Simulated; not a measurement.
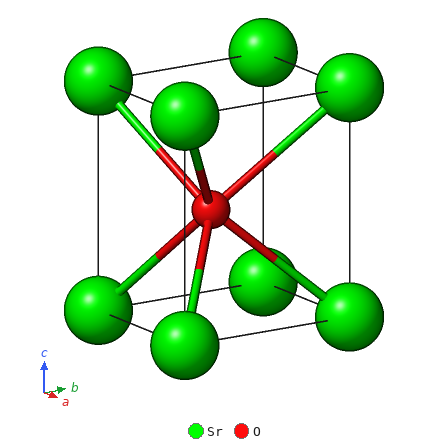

System: SrO, space group P-6m2 (No. 187) (cell built by us, not taken from a database). The picture shows the cell.

Input of the run:
```
crystal:
  lattice:
    - [3.4780402384, 0.0, 0.0]
    - [-1.7390201192, 3.0120712019, 0.0]
    - [0.0, 0.0, 3.1580084576]
  atoms:
    - { symbol: Sr, position: [0.0, 0.0, 0.0] }
    - { symbol: O, position: [0.6666666667, 0.3333333333, 0.5] }
basis:
  ecutwfc: 420
  ecutrho_ratio: 4
kpoints:
  mp_grid: { grid: [12, 12, 10] }
hamiltonian:
  xc: pbesol
scf:
  occupations: { method: fixed }
output:
  forces: true
  stress: true
  eigenvalues: true
  polarization: {}
elastic:
  mode: relaxed_ion
  stencil: two_point
```

Command:
```bash
dft run input.yaml --threads 4 --pin off --max-ram 9216MiB --backend cpu --events-out ev --progress --plain --runs-dir out
```

Calculation: plane-wave density functional theory, PAW datasets, fixed occupations: proper piezoelectric stress tensor with relaxed ions (rows x y z of polarisation, columns xx yy zz yz xz xy, engineering shears) from finite strains and Berry phases. Level: PBEsol, no spin polarisation.

PAW set soft_2; wave cutoff 420 eV; k mesh 12×12×10.

Predict the piezoelectric tensor e in Voigt notation.

The largest components, equal in size at 0.067 C/m², are e16, e21 and e22. Three components exceed 1 % of the largest: e16 = −0.067, e21 = −0.067, e22 = 0.067 C/m².

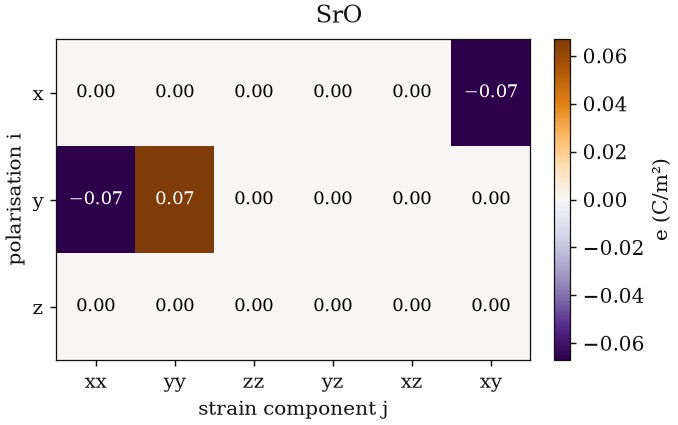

Timing: the PBEsol elastic-constant run behind this (2 atoms in its input) took 49 s on 4 threads of Intel Xeon Platinum 8259CL (Skylake/Cascade Lake), with a peak memory of 0.6 GiB. The host was shared, so the time is rough. The program was a development build.
